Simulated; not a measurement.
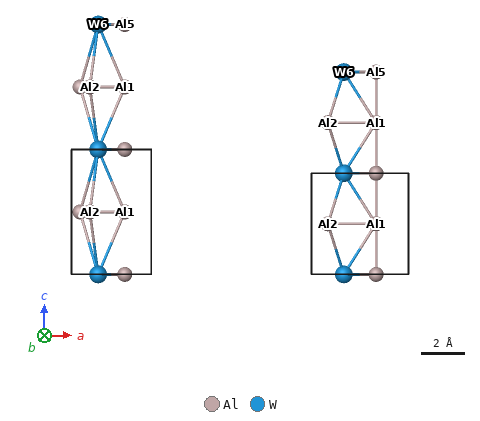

Two geometries of crystalline Al5W (a generated structure, set up in P-6) (coarse preliminary run), drawn at one scale. One is the start of a relaxation, the other its converged end. The picture is a ball-and-stick view of the cell of the calculation, repeated 1 × 1 × 2 with one cell outlined, seen along the b axis.

These are results of DFT PBE, scalar-relativistic, plane waves, PAW, not measurements. Settings: plane-wave cutoff 420 eV; k-point mesh 6 × 6 × 4; occupations gaussian; smearing width 0.1 eV; no spin polarisation; cell and atoms relaxed; force threshold 0.04 eV/Å; at most 70 steps.

### Which geometry has the lower energy?

The right one is the relaxed one. The largest moves relative to the cell, 0.32 Å, are those of Al atoms. W stays in place. The drawn cell changes as follows: a = b 4.375 → 5.306 Å (+21.3 %), c 5.926 → 4.798 Å (−19.0 %); the volume changes by +19.1 %. Near-neighbour distances that change, for instance: Al–Al 1.920 → 2.653 Å, Al–Al 2.963 → 2.399 Å, Al–W 2.526 → 3.064 Å, Al–Al 2.244 → 2.679 Å. New bonds form, among them: Al–Al (2.96 → 2.40 Å). The space group (tolerance 0.01 Å) goes from P-6 (No. 174) to P-6m2 (No. 187). After 8 accepted moves (10 points after the start) the energy has fallen by 1955 meV per atom. The largest force component goes from 7.5 to 0.014 eV/Å. The pressure goes from 52.22 to 0.04 GPa. At 2 points the geometry stayed and the basis and grid were re-selected for the new cell (energy shift of 19.3 meV per atom at most each time). The run took 61 s on 1 thread of Intel(R) Xeon(R) Platinum 8259CL CPU @ 2.50GHz (Skylake/Cascade Lake), on a shared host, peak memory 0.42 GiB.
